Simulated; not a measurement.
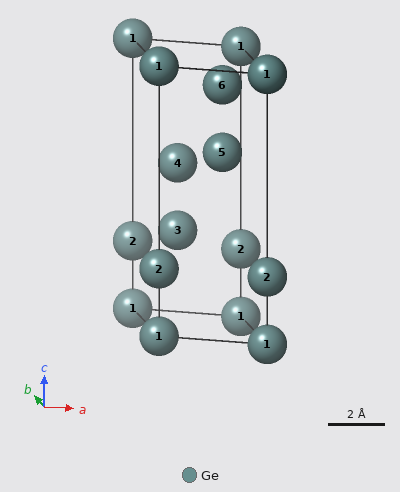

Fig. 1: The structure as given in the input (spheres-only view of the cell of the calculation, seen slightly off an axis; atoms are numbered from 1 in the order of the input).

## Geometry relaxation of Ge (part 1 of 2)

Ge (6 atoms in the cell), computed with DFT PBE, scalar-relativistic, plane waves, PAW, no spin polarisation.

The structure was built on a prototype by a generator; it need not be a known phase. It belongs to a series of runs on one base structure; here: stacking ABC. Figures and captions count atoms from 1; the log counts them from 0 in places.

Input:
```yaml
crystal:
  lattice:
    - [4.0582101363, 0.0, 0.0]
    - [-2.0291050682, 3.514513072, 0.0]
    - [0.0, 0.0, 10.0370893282]
  atoms:
    - { symbol: Ge, position: [0.0, 0.0, 0.0] }
    - { symbol: Ge, position: [0.0, 0.0, 0.25] }
    - { symbol: Ge, position: [0.3333333333, 0.6666666667, 0.3333333333] }
    - { symbol: Ge, position: [0.3333333333, 0.6666666667, 0.5833333333] }
    - { symbol: Ge, position: [0.6666666667, 0.3333333333, 0.6666666667] }
    - { symbol: Ge, position: [0.6666666667, 0.3333333333, 0.9166666667] }
basis:
  ecutwfc: 420
kpoints:
  mp_grid: { grid: [12, 12, 6] }
hamiltonian:
  xc: pbe
scf:
  occupations: { method: gaussian, width: 0.1 }
output:
  forces: true
  stress: true
  eigenvalues: true
  populations: true
  write_density: true
  write_potential: true
  elf: true
  volumetric_format: npy
relax:
  adjacent_minimum: "off"
  f_tol: 0.01
  max_steps: 45
  cell: { stress_tol: 0.05 }
```

Run as:
```bash
dft run input.yaml --threads 1 --pin off --max-ram 2560MiB --backend cpu --events-out ev --progress --plain --runs-dir out
```

What the program printed:
```
Engine: dft, x86_64-unknown-linux-gnu
Pseudopotentials: kind: paw
Pseudopotential: Ge, paw, valence charge 14, recommended cutoff 420 eV (normal), Ge.paw
Functional definition: PBE
  parameter kappa = 0.804
  parameter beta = 0.06672455060314922
  exchange = pbe_x(kappa = kappa, mu = beta*pi^2/3)
  correlation = pbe_c(beta = beta)
Crystal: 6 atoms, lattice volume = 143.155 Å³
Basis set: ecut = 420 eV, 2805 PW (Γ), exchange–correlation on 60×60×144 points (8 copies of the dense FFT grid, shifted against one another)
Bands: 51, of which v1, the nominal top of the filled ones, is band 42 counted from 1 (41 counted from 0)
Symmetry: 36 space group operations
Space group: R-3m (ITA 166), of the structure as read, at distance tolerance 5.2e-5 Å
k-points: 100 of 864
Non-local potential: Ge, projectors of the file, l = 0: 2, l = 1: 2, l = 2: 3, l = 3: 1
PAW form: soft (Blöchl's): semilocal exchange-correlation on the pseudo side does not see the compensation charge
PAW one-centre angular grid: Ge, 590 points (default); XC on 64 Gauss nodes
Initial density: superposition of atomic densities (neutral atoms: chi_scale 0, normalization atom), corrected by the library's trained network
Initial wavefunctions: pseudopotential atomic-orbital guess
Functional: x = pbe(κ = 0.804, μ = 0.2195149727645171), c = pbe(β = 0.06672455060314922)
SCF iter   1: F=—  HF=-25769.900756 eV  |F-HF|=—  |Δ(HF+E_count)|=         —  Δρ=1.59e-3  dr2=4.43e-3  ethr=1.77e-3  ⟨swp⟩=6.4  Hψ=17775  notcnv=0  defer=3
preconditioner: auto → Kerker (q_TF=auto, 2.496 Å⁻¹)  [metal: Δε(μ)=0.011 eV  Ē_g=22.448 eV  σ=0.100 eV  W_gap=0.06  n_scr=36 (ndim 8)  ℏωp=28.4 eV  f_vac=0.093  D(μ)=0.17/eV (n_scr^D=0)]
SCF iter   2: F=—  HF=-25769.898946 eV  |F-HF|=—  |Δ(HF+E_count)|=   1.81e-3  Δρ=1.24e-3  dr2=2.78e-3  ethr=5.27e-6  ⟨swp⟩=2.0  Hψ=9080  notcnv=0  defer=3
SCF iter   3: F=—  HF=-25769.898852 eV  |F-HF|=—  |Δ(HF+E_count)|=   9.42e-5  Δρ=7.14e-4  dr2=1.32e-3  ethr=3.31e-6  ⟨swp⟩=2.5  Hψ=8073  notcnv=0  defer=3
SCF iter   4: F=—  HF=-25769.899322 eV  |F-HF|=—  |Δ(HF+E_count)|=   4.70e-4  Δρ=4.21e-4  dr2=1.21e-4  ethr=1.57e-6  ⟨swp⟩=3.0  Hψ=9051  notcnv=0  defer=3
SCF iter   5: F=—  HF=-25769.899320 eV  |F-HF|=—  |Δ(HF+E_count)|=   1.70e-6  Δρ=6.90e-5  dr2=9.32e-6  ethr=1.44e-7  ⟨swp⟩=2.0  Hψ=8975  notcnv=0  defer=3
SCF iter   6: F=—  HF=-25769.899395 eV  |F-HF|=—  |Δ(HF+E_count)|=   7.48e-5  Δρ=3.20e-5  dr2=6.16e-7  ethr=1.11e-8  ⟨swp⟩=3.0  Hψ=8979  notcnv=0  defer=3
SCF iter   7: F=—  HF=-25769.899395 eV  |F-HF|=—  |Δ(HF+E_count)|=   3.57e-7  Δρ=1.30e-5  dr2=1.05e-7  ethr=7.33e-10  ⟨swp⟩=2.0  Hψ=8977  notcnv=0  defer=3
SCF iter   8: F=-25769.899395 eV  HF=-25769.899395 eV  |F-HF|=1.97e-8  |Δ(HF+E_count)|=   3.80e-8  Δρ=3.63e-6  dr2=8.08e-9  ethr=1.19e-10  ⟨swp⟩=11.8  Hψ=31596  notcnv=0
SCF 1 converged in 8 iterations: F = -25769.899395 eV  dr2 = 8.08e-9
  greatest PAW one-centre occupation: 0.998 electrons in one spin orbital (limit 2), on the Ge atom at site 5 (counted from 0), in its partial waves of l = 2
relax step   1: F+E_penalty+E_count = -25769.89939515 eV  Δ(F+E_penalty+E_count) = +0.000e0 eV  max|allowed force component| = 7.815e-2 eV/Å  Δτ_max = 0.0000 Å  P = +0.118 GPa  Ω = 143.155 Å³  (8 SCF iters, dr2 threshold 1.00e-7 eV, accepted)
Crystal: 6 atoms, lattice volume = 143.372 Å³
Basis set: ecut = 420 eV, 2793 PW (Γ), exchange–correlation on 60×60×144 points (8 copies of the dense FFT grid, shifted against one another)
Initial density: handed on by an earlier stage of this run
Initial wavefunctions: those handed on with the density
iter 1 solved again at ethr=7.15e-7 eV; its pass at ethr=3.10e-3 eV (dr2=6.01e-4 eV) is discarded
SCF iter   1: F=—  HF=-25769.903116 eV  |F-HF|=—  |Δ(HF+E_count)|=         —  Δρ=5.96e-4  dr2=6.10e-4  ethr=7.15e-7  ⟨swp⟩=2.5  Hψ=24967  notcnv=0
preconditioner: auto → Kerker (q_TF=auto, 2.496 Å⁻¹)  [metal: Δε(μ)=0.025 eV  Ē_g=22.448 eV  σ=0.100 eV  W_gap=0.14  n_scr=36 (ndim 8)  ℏωp=28.4 eV  f_vac=0.080  D(μ)=0.21/eV (n_scr^D=0)]
SCF iter   2: F=—  HF=-25769.903014 eV  |F-HF|=—  |Δ(HF+E_count)|=   1.02e-4  Δρ=3.85e-4  dr2=2.89e-4  ethr=7.15e-7  ⟨swp⟩=1.0  Hψ=5100  notcnv=0
SCF iter   3: F=—  HF=-25769.902992 eV  |F-HF|=—  |Δ(HF+E_count)|=   2.21e-5  Δρ=5.47e-5  dr2=5.30e-6  ethr=3.44e-7  ⟨swp⟩=2.0  Hψ=6288  notcnv=0
SCF iter   4: F=—  HF=-25769.902994 eV  |F-HF|=—  |Δ(HF+E_count)|=   2.20e-6  Δρ=2.19e-5  dr2=1.22e-6  ethr=7.14e-10  ⟨swp⟩=10.1  Hψ=36883  notcnv=0
SCF iter   5: F=-25769.902994 eV  HF=-25769.902995 eV  |F-HF|=3.08e-7  |Δ(HF+E_count)|=   4.43e-7  Δρ=1.24e-5  dr2=1.99e-7  ethr=7.14e-10  ⟨swp⟩=8.8  Hψ=35483  notcnv=0
SCF 2 converged in 5 iterations: F = -25769.902994 eV  dr2 = 1.99e-7
  Residual-converged pass: ⟨swp⟩=1.0  Hψ=5501  notcnv=0  max |occ|·‖R‖ = 7.1e-9 eV (tolerance 1.0e-8 eV)  dr2=1.99e-7  dr2_onsite=4.39e-7  max |Δocc| = 5.7e-11
  greatest PAW one-centre occupation: 0.998 electrons in one spin orbital (limit 2), on the Ge atom at site 4 (counted from 0), in its partial waves of l = 2
relax step   2: F+E_penalty+E_count = -25769.90299434 eV  Δ(F+E_penalty+E_count) = -3.599e-3 eV  max|allowed force component| = 4.301e-2 eV/Å  Δτ_max = 0.0036 Å  P = +0.021 GPa  Ω = 143.372 Å³  energy of the carried Pulay correction = -3.412e-5 eV  (5 SCF iters, dr2 threshold 6.00e-7 eV, accepted)
Crystal: 6 atoms, lattice volume = 143.427 Å³
iter 1 solved again at ethr=4.64e-8 eV; its pass at ethr=3.10e-3 eV (dr2=3.90e-5 eV) is discarded
SCF iter   1: F=—  HF=-25769.903429 eV  |F-HF|=—  |Δ(HF+E_count)|=         —  Δρ=2.52e-4  dr2=4.72e-5  ethr=4.64e-8  ⟨swp⟩=3.5  Hψ=25054  notcnv=0
preconditioner: auto → Kerker (q_TF=auto, 2.496 Å⁻¹)  [metal: Δε(μ)=0.073 eV  Ē_g=22.446 eV  σ=0.100 eV  W_gap=0.36  n_scr=36 (ndim 8)  ℏωp=28.4 eV  f_vac=0.081  D(μ)=0.20/eV (n_scr^D=0)]
SCF iter   2: F=—  HF=-25769.903504 eV  |F-HF|=—  |Δ(HF+E_count)|=   7.44e-5  Δρ=1.46e-4  dr2=2.20e-5  ethr=4.64e-8  ⟨swp⟩=1.0  Hψ=5100  notcnv=0
SCF iter   3: F=—  HF=-25769.903499 eV  |F-HF|=—  |Δ(HF+E_count)|=   4.68e-6  Δρ=2.64e-5  dr2=1.20e-6  ethr=2.62e-8  ⟨swp⟩=2.0  Hψ=6221  notcnv=0
SCF iter   4: F=—  HF=-25769.903499 eV  |F-HF|=—  |Δ(HF+E_count)|=   3.46e-7  Δρ=1.61e-5  dr2=3.54e-7  ethr=1.42e-9  ⟨swp⟩=2.0  Hψ=9280  notcnv=0
SCF iter   5: F=-25769.903499 eV  HF=-25769.903499 eV  |F-HF|=4.89e-8  |Δ(HF+E_count)|=   7.82e-8  Δρ=5.32e-6  dr2=6.68e-8  ethr=1.38e-10  ⟨swp⟩=7.4  Hψ=28170  notcnv=0
SCF 3 converged in 5 iterations: F = -25769.903499 eV  dr2 = 6.68e-8
relax step   3: F+E_penalty+E_count = -25769.90349880 eV  Δ(F+E_penalty+E_count) = -5.045e-4 eV  max|allowed force component| = 3.029e-3 eV/Å  Δτ_max = 0.0032 Å  P = -0.003 GPa  Ω = 143.427 Å³  energy of the carried Pulay correction = -4.263e-5 eV  (5 SCF iters, dr2 threshold 1.16e-7 eV, accepted)
Initial wavefunctions: pseudopotential atomic-orbital guess (no wavefunctions were taken with the density)
iter 1 solved again at ethr=2.80e-7 eV; its pass at ethr=3.10e-3 eV (dr2=2.35e-4 eV) is discarded
SCF iter   1: F=—  HF=-25769.903467 eV  |F-HF|=—  |Δ(HF+E_count)|=         —  Δρ=6.21e-6  dr2=6.81e-8  ethr=2.80e-7  ⟨swp⟩=2.2  Hψ=28164  notcnv=0
eigensolver tolerance schedule: the retry pair's looser diagonalisation over-reported the residual by 3455.00 of it (diagonalisation noise at 0.45 of the residual, at the tolerance the schedule requests for it); recorded, not acted on — ethr = c·dr2/N_el stays at c = 1.0e-1
preconditioner: auto → Kerker (q_TF=auto, 2.496 Å⁻¹)  [metal: Δε(μ)=0.073 eV  Ē_g=22.446 eV  σ=0.100 eV  W_gap=0.36  n_scr=36 (ndim 8)  ℏωp=28.4 eV  f_vac=0.079  D(μ)=0.20/eV (n_scr^D=0)]
SCF iter   2: F=—  HF=-25769.903548 eV  |F-HF|=—  |Δ(HF+E_count)|=   8.08e-5  Δρ=4.60e-6  dr2=4.23e-8  ethr=8.11e-11  ⟨swp⟩=2.0  Hψ=9309  notcnv=0
SCF iter   3: F=—  HF=-25769.903548 eV  |F-HF|=—  |Δ(HF+E_count)|=   3.63e-8  Δρ=2.58e-6  dr2=1.46e-8  ethr=5.04e-11  ⟨swp⟩=2.0  Hψ=9238  notcnv=0
SCF iter   4: F=—  HF=-25769.903548 eV  |F-HF|=—  |Δ(HF+E_count)|=   6.42e-9  Δρ=1.65e-6  dr2=1.72e-9  ethr=1.74e-11  ⟨swp⟩=3.0  Hψ=9335  notcnv=0
SCF iter   5: F=—  HF=-25769.903548 eV  |F-HF|=—  |Δ(HF+E_count)|=  9.75e-10  Δρ=2.62e-7  dr2=8.62e-11  ethr=2.04e-12  ⟨swp⟩=2.0  Hψ=9304  notcnv=0
SCF iter   6: F=-25769.903548 eV  HF=-25769.903548 eV  |F-HF|=3.64e-12  |Δ(HF+E_count)|=  9.09e-11  Δρ=4.88e-8  dr2=2.29e-12  ethr=1.00e-12  ⟨swp⟩=5.5  Hψ=19673  notcnv=0
SCF 4 converged in 6 iterations: F = -25769.903548 eV  dr2 = 2.29e-12
relax step   4: F+E_penalty+E_count = -25769.90354759 eV  Δ(F+E_penalty+E_count) = -4.879e-5 eV  max|allowed force component| = 3.027e-3 eV/Å  Δτ_max = 0.0000 Å  P = -0.003 GPa  Ω = 143.427 Å³  stress off target by 4.83e-3 GPa  SCF on the basis re-selected at this cell (its energy is not comparable with the rows above)  (6 SCF iters)
```

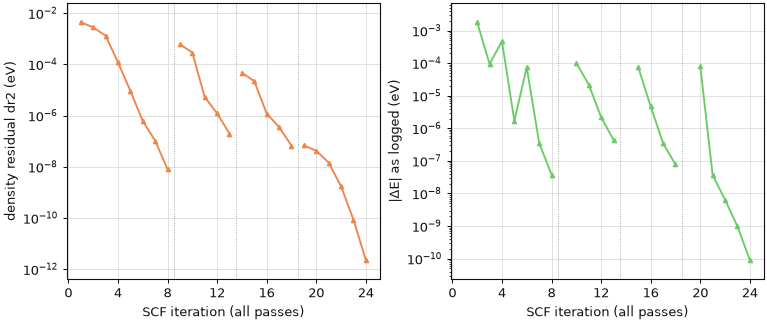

Fig. 2: Convergence of the self-consistent field: density residual dr2 and size of the energy change against the SCF iteration. The dotted lines part the SCF passes of the relaxation: geometry steps, rejected trials and re-solves on a re-selected basis. The passes take 8, 5, 5 and 6 iterations.

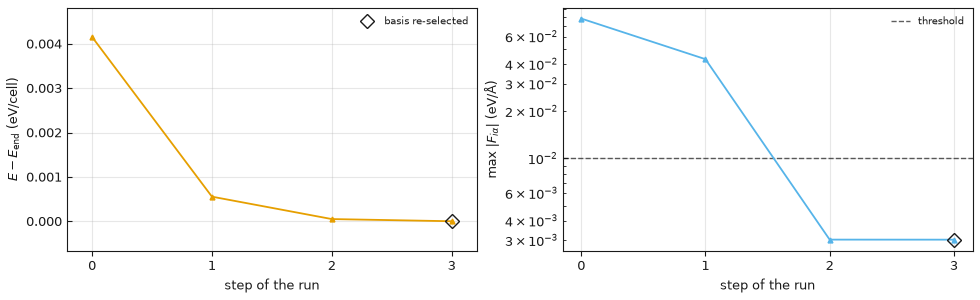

Fig. 3: Progress of the relaxation, step by step (the first geometry is step 0 here and step 1 in the log).

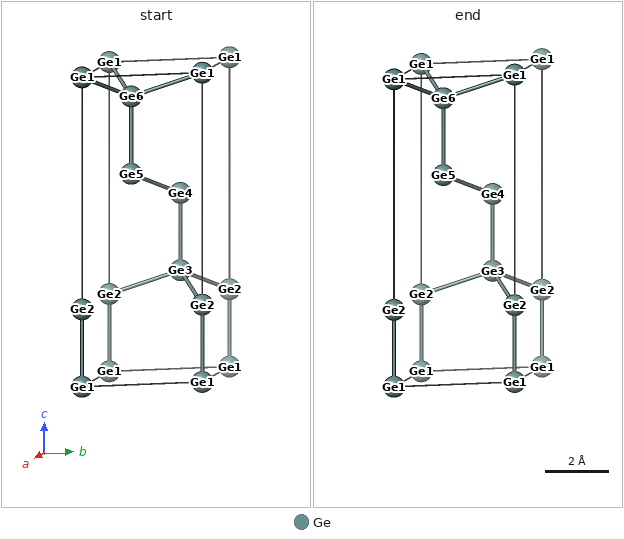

Fig. 4: Before (left) and after (right) the relaxation, at one scale (ball-and-stick view of the cell of the calculation, seen slightly off an axis). No atom moves by more than 0.005 Å relative to the cell. Cell: a = b 4.058 → 4.074 Å (+0.4 %), c 10.037 → 9.977 Å (−0.6 %). Volume +0.2 %. Among the contacts that change: Ge1–Ge2 2.509 → 2.495 Å, Ge1–Ge6 2.488 → 2.495 Å. The space group (tolerance 0.01 Å) goes from R-3m (No. 166) to Fd-3m (No. 227). Over 2 geometry steps the energy falls by 4.1 meV per cell of the calculation. Largest force component: 0.078 eV/Å at the start, 0.003 eV/Å at the end. The pressure goes from 0.12 to 0.00 GPa. A last SCF at the same geometry on a re-selected plane-wave basis shifts the energy by next to nothing (0.0 meV per cell of the calculation). (Atoms are counted from 1 in the order of the input.)

```
basis re-selected at this cell: Δ(F+E_penalty+E_count) = -4.879e-5 eV, ΔP = +0.000 GPa vs the last step (what re-selecting the basis moved, of the pressure what is left beyond the Pulay correction that the steps carried, after the strain that the cell walked since its last selection, with what the two solves' SCF thresholds leave and, on support functions, any second-order correction that the steps lacked; it is no measure of the basis error at this ecutwfc). This SCF's stress stands 4.83e-3 GPa from its target on what of the cell is left free (relax.cell.stress_tol is 5.00e-2 GPa) and its largest allowed force component is 3.03e-3 eV/Å (relax.f_tol is 1.00e-2 eV/Å): within both
SCF converged after 6 iterations
Free energy (F): -25769.903548 eV
Harris-Foulkes:  -25769.903548 eV  (|F-HF|=3.64e-12)
Internal energy: -25769.902560 eV  (E = F + TS)
E sigma→0 (E₀):  -25769.903054 eV
Entropy (-TS):   -0.000988 eV (-0.165 meV/atom)
Fermi energy:    7.866196 eV
--- Per-component energies (eV) ---
  E_band       = -946.688286
  E_kinetic    = 665.156785
  E_local      = -15055.489495  (includes V_loc(G=0)·N_el)
  E_nonlocal   = 2509.089387
  E_hartree    = 6597.434618
  E_xc         = -451.761782
  E_vxc        = -385.375928  (∫ρ·V_xc dr)
  E_paw        = -12117.765273  (= ΣΔE_a)
  E_vpaw       = -1874.940648  (= ΣTr[D̂ρ^β])
  E_aug_tail   = 0.002348  (compensation charges beyond the density's cutoff)
  E_ewald      = -7916.569147
  E_smearing   = -0.000988  (= −TS)
  E_closure    = -0.000000  (closes the sum)
  Σ components = -25769.903548   (vs F -25769.903548, Δ=0.00e0)
```

Cost: a run of the PBE cell relaxation behind this (6 atoms in its input) needed 3.6 min of wall time on one thread of Arm Neoverse V1, with a peak memory of 0.75 GiB. The host was shared with other jobs. The program was a development build.
